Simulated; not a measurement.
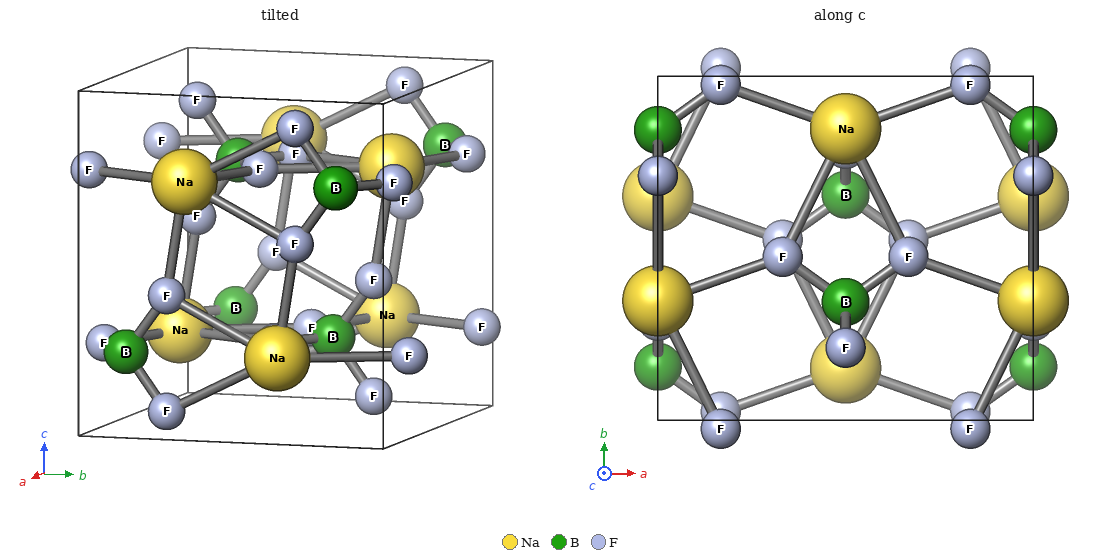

The figure gives a ball-and-stick picture of the atoms, viewed slightly off an axis and along the c axis. The edges of the conventional unit cell are marked.

Cell parameters: a = 6.837 Å, b = 6.262 Å, c = 6.792 Å, α = 90.00°, β = 90.00°, γ = 90.00°.

The bonds drawn are B–F up to 1.64 Å, F–Na up to 2.90 Å (cut-off distances).

The composition is NaBF$_{4}$.

**Identify the Bravais lattice.**

Base-centred orthorhombic.

**What does the coordination shell of F look like?**

Two Na and one B (about 2.3 to 2.6 Å to Na, 1.4 Å to B).

**What extended units do the bonds make?**

With all bonds counted the structure is a three-dimensional framework. Leaving out the bonds to Na, what remains is separate BF4 groups.

The structure comes from a structure as deposited in the Crystallography Open Database. Earlier steps of the study may have refined or changed the cell and positions. An electronic-structure calculation with the program was run on it.

Run time: the run behind this (12 atoms in its input) took 13 s of wall time on one thread of Intel Xeon Platinum 8488C (Sapphire Rapids), with a peak memory of 0.75 GiB. The host was shared, and the program was a development build.
